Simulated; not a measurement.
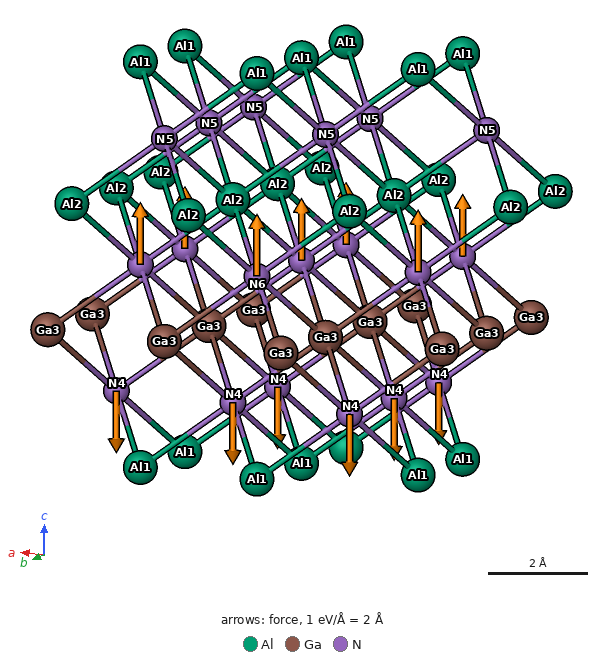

Starting geometry of crystalline Al$_{2}$GaN$_{3}$ (a generated structure, set up in P-3m1) (coarse preliminary run) with the computed forces as orange arrows. The picture is a ball-and-stick view of the atoms within 5.8 Å of the atom that moves most (axes of the cell of the calculation), seen from a free direction.

Level of theory: DFT PBE, scalar-relativistic, plane waves, PAW. (plane-wave cutoff 420 eV; k-point mesh 6 × 6 × 2; occupations gaussian; smearing width 0.1 eV; no spin polarisation; cell and atoms relaxed; force threshold 0.04 eV/Å; at most 70 steps)

### Is this structure relaxed? If not, where do the atoms go?

It isn't relaxed: the largest force vector, on N atoms, is 0.64 eV/Å. The atoms end up moving mostly along the starting forces (cosine between the two patterns 0.97). Over 6 accepted moves (8 points after the start) the energy falls by 5.064 eV per cell of the calculation. Largest force component: 0.64 eV/Å at the start, 0.007 eV/Å at the end. The pressure goes from −39.23 to 0.01 GPa. At 2 points the geometry stayed and the basis and grid were re-selected for the new cell (energy shift of 17.1 meV per cell of the calculation at most each time). The largest moves relative to the cell, 0.067 Å, are those of N4 and N6. N6 goes along +c. Largest moves by element: N 0.067 Å, Al 0.023 Å. Ga stays in place. The drawn cell changes as follows: a = b 3.362 → 2.925 Å (−13.0 %), c 8.236 → 7.171 Å (−12.9 %); the volume changes by −34.1 %. Among the contacts that change: Al1–N4 2.378 → 2.044 Å, Al1–N5 2.378 → 2.056 Å, Ga3–N4 2.378 → 2.108 Å. Among the angles between lasting bonds that change: Al2–N6–Ga3 180.0° → 177.5°, N4–Ga3–N6 90.0° → 92.1°, Ga3–N6–Ga3 90.0° → 87.9°. The space group stays P-3m1 (No. 164).

Time and hardware: the PBE cell relaxation behind this (6 atoms in its input) took 8.5 s (wall time) on one thread of Intel Xeon 6975P-C (Granite Rapids), with a peak memory of 0.4 GiB. Launch command: `dft run input.yaml --threads 1 --pin off --max-ram 2560MiB --backend cpu --events-out ev --progress --plain --runs-dir out`. The host was shared, and the program was a development build.
